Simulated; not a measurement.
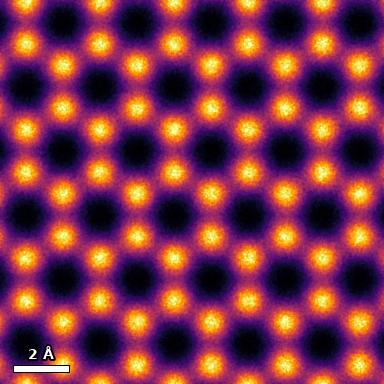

HAADF-like image of Rh (P6_3/mmc, No. 194). Simulated incoherent Z contrast: every atom adds Z^1.7 spread by a probe of 1.05 Å full width; channelling and multiple scattering are left out. Shot noise was added. Structure used: the geometry relaxed with the program, DFT, r2SCAN, plane waves (500 eV) with PAW, scalar-relativistic; the starting structure was generated, so it need not be a known form of this composition.

```
CELL_PARAMETERS angstrom
2.70351 0.00000 0.00000
-1.35176 2.34131 0.00000
0.00000 0.00000 4.35688
ATOMIC_POSITIONS crystal
Rh 0.33333 0.66667 0.25000
Rh 0.66667 0.33333 0.75000
```

**Along which zone axis is the crystal seen: [201], [001], [101] or [311]? (Directions equivalent by symmetry count as one.)**

[001]. The projected cells are 1.70 × 2.49 Å, 110° for [201]; 2.70 × 2.70 Å, 120° for [001]; 2.30 × 2.61 Å, 116° for [101]; 1.60 × 2.06 Å, 93° for [311], and the image repeats as the [001] one does.

Run time: the r2SCAN relaxation behind this (2 atoms in its input) took 32 s (wall time) on one thread of Intel Xeon Platinum 8259CL (Skylake/Cascade Lake). The host was shared, so the time is rough. The program was a development build.
